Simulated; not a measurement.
# CdTe: what the fields show

```cif
data_structure
_symmetry_space_group_name_H-M 'P 1'
_symmetry_Int_Tables_number 1
_cell_length_a 6.4100
_cell_length_b 6.4100
_cell_length_c 6.4100
_cell_angle_alpha 90.000
_cell_angle_beta 90.000
_cell_angle_gamma 90.000
_cell_volume 263.37
loop_
_atom_site_label
_atom_site_type_symbol
_atom_site_fract_x
_atom_site_fract_y
_atom_site_fract_z
_atom_site_occupancy
Cd1 Cd 0.50000 0.00000 0.00000 1
Cd2 Cd 0.00000 0.50000 0.00000 1
Cd3 Cd 0.00000 0.00000 0.50000 1
Cd4 Cd 0.50000 0.50000 0.50000 1
Te1 Te 0.00000 0.00000 0.00000 1
Te2 Te 0.50000 0.50000 0.00000 1
Te3 Te 0.50000 0.00000 0.50000 1
Te4 Te 0.00000 0.50000 0.50000 1
```

Space group Fm-3m; started from the rocksalt prototype; computed pressure about −5 GPa in this cell.

All numbers below come from an electronic-structure code, DFT PBE, scalar-relativistic, plane waves, PAW.

In a PAW calculation such maps are meaningful between the atoms, not at the nuclei.

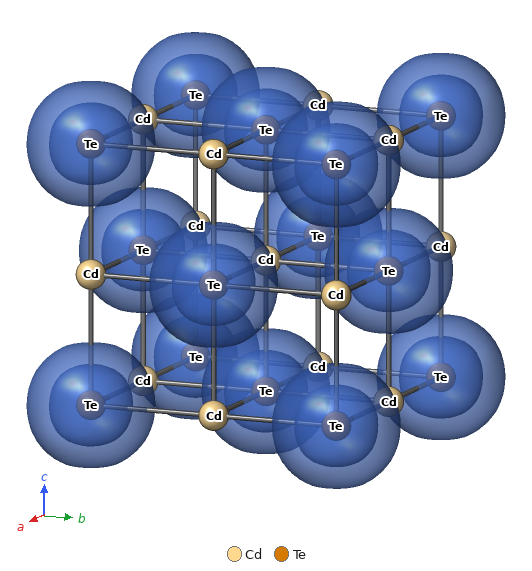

Figure 1. Isosurface of the electron localisation function at 0.55 (blue), seen slightly off an axis. Core shells and regions of very low density are left out. Sticks mark near contacts.

### Identify the bonds, lone pairs and shells in this picture.

The ELF exceeds this value in four regions wrapped around Te (the valence shell of each), counted in one cell of 8 atoms. Any copies at cell faces, edges or corners count once. Along the contacts the grid gives the following. Cd–Te (3.20 Å): the ELF peaks at about 0.70 in the valence shell of Te, 1.3 Å from its nucleus, and drops to about 0.15 between the two atoms.

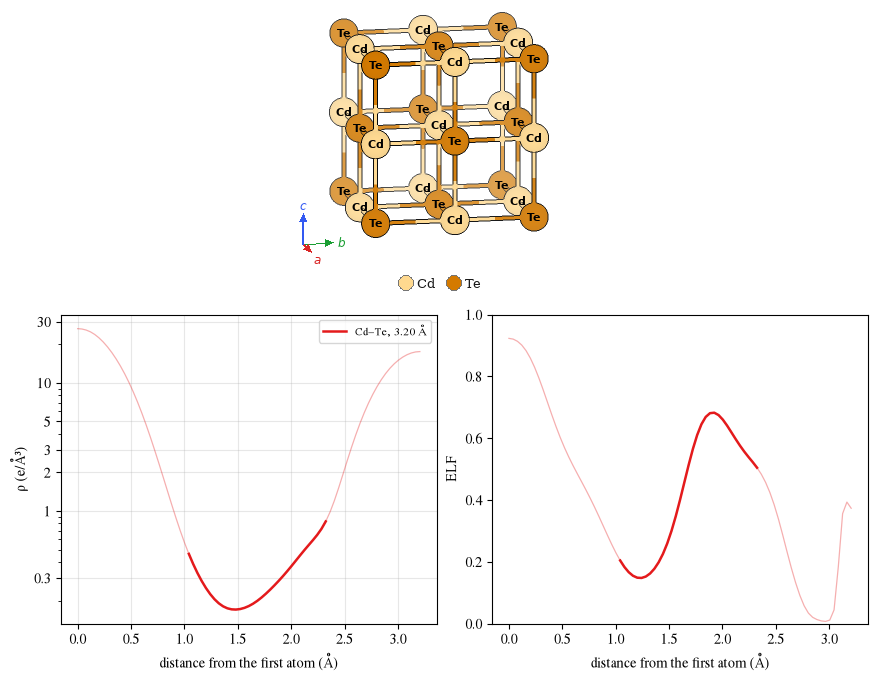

Figure 2. Valence electron density and ELF along straight lines between neighbouring atoms. Thin, pale parts lie inside the atomic spheres. The structure is drawn too.

### What can be read from the curves?

Cd–Te (3.20 Å): ρ is about 0.18 e/Å³ halfway; the ELF peaks at about 0.70 in the valence shell of Te, 1.3 Å from its nucleus, and drops to about 0.15 between the two atoms.

### Metal or insulator at this level of theory?

It has no gap at the Fermi level at this level of theory.

Cost: the PBE single point behind this (2 atoms in its input) took 3.2 s of wall time on 4 threads of AMD EPYC 7R43 (Zen 3), with a peak memory of 0.45 GiB. Command: `dft run input.yaml --threads 4 --pin off --max-ram 9216MiB --backend cpu --events-out ev --progress --plain --runs-dir out`. The host was shared with other jobs. The program was a development build.
